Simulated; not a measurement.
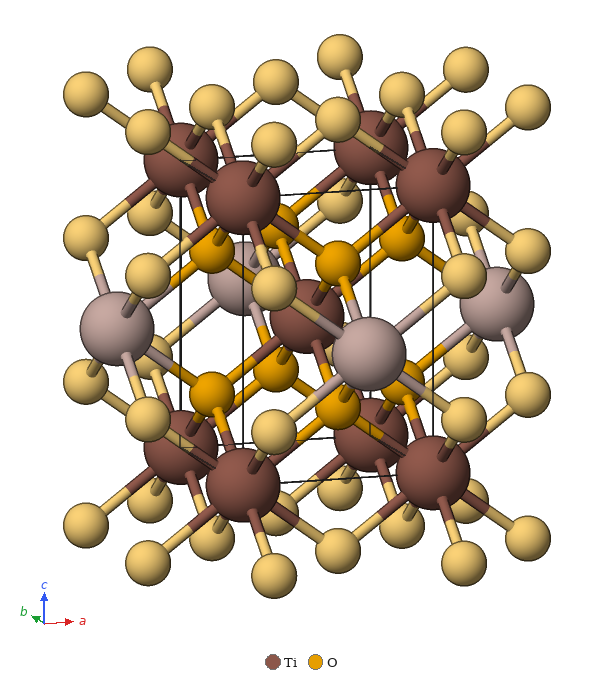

The figure gives a ball-and-stick picture of the atoms, viewed slightly off an axis. The wireframe shows the conventional unit cell. The bonded neighbours beyond the faces are included, in fainter colours.

TiO2, space group I4/mmm (No. 139), a = 3.390 Å, b = 3.390 Å, c = 4.974 Å, α = 90.00°, β = 90.00°, γ = 90.00°. The initial geometry was a structure type filled with these elements by a generator (whether the compound takes this form wasn't checked). The cell was then strained or its atoms displaced on purpose. It was run through an electronic-structure code as a DFT input.

This one geometry was computed with an electronic-structure code (DFT, plane waves, PAW) at three levels of theory: r2SCAN, PBE and HSE06. It was relaxed with r2SCAN and then strained.

### Which level gives the highest pressure at this volume, and what does that say about its equilibrium volume?

Highest: PBE (-3.3 GPa), which points to the largest equilibrium volume. Lowest, with the smallest volume: HSE06 (-13.1 GPa). Levels within 0.5 GPa of each other can't be told apart.

### How does the band gap change with the level of theory?

PBE: a gap of 0.87 eV, indirect; r2SCAN: a gap of 1.22 eV, indirect; HSE06: a gap of 2.31 eV, indirect.

### Collect the results in a table.

| level | cutoff (eV) | k-mesh of the run's cell | gap (eV) | pressure (GPa) |
| --- | --- | --- | --- | --- |
| r2SCAN | 500 | 10×10×10 | 1.22 | -9.2 |
| PBE | 420 | 10×10×10 | 0.87 | -3.3 |
| HSE06 | 420 | 6×6×6 | 2.31 | -13.1 |

Gaps are taken on the k-mesh, the band path or extra points of each run.

Wall-clock times with 3 atoms in the input: PBE single point, 1.1 s; r2SCAN single point, 2.8 s; HSE06 single point, 21 s. They ran on 4 threads (processor not recorded). Each time covers all that its run computed. The program was a development build.
